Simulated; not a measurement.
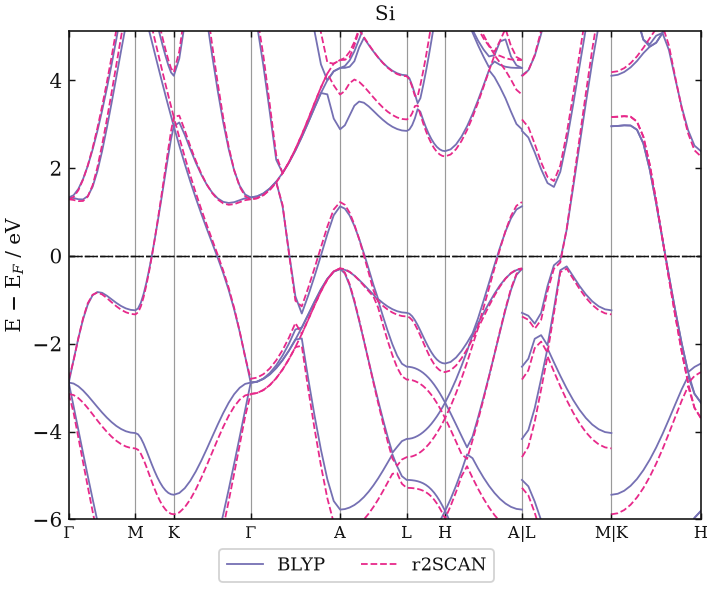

Band structures of Si, space group P6/mmm, 2 atoms in the cell (a = 4.121 Å, c = 2.655 Å (hexagonal axes)), by two methods on the same cell. Each is counted from its own Fermi level.

> How do the methods compare?

Both give a metal. Levels within 1 eV of the Fermi level differ by 0.05 eV on average and by 0.19 eV at most (between Γ and A). Filled levels 1 to 5 eV under it lie 0.22 eV deeper on average in r2SCAN than in BLYP.

Settings. BLYP: built-in PAW, no spin polarisation, no spin-orbit coupling, 8×8×10 k mesh, 420 eV cutoff, Fermi-Dirac smearing of 0.05 eV. r2SCAN: built-in PAW, no spin polarisation, no spin-orbit coupling, 8×8×10 k mesh, 500 eV cutoff, Fermi-Dirac smearing of 0.05 eV.

The cell is at 4 GPa in BLYP and −1 GPa in r2SCAN. The PAW data sets were made with another functional. The cell was built by a generator and needn't be a form met in nature.

Wall times with 2 atoms in the input: BLYP band structure, 1.6 s; r2SCAN band structure, 3.5 s. They ran on 2 threads of Arm Neoverse V1. The times give a sense of scale, and aren't a controlled comparison. The hosts were shared, so the times are rough. The program was a development build.
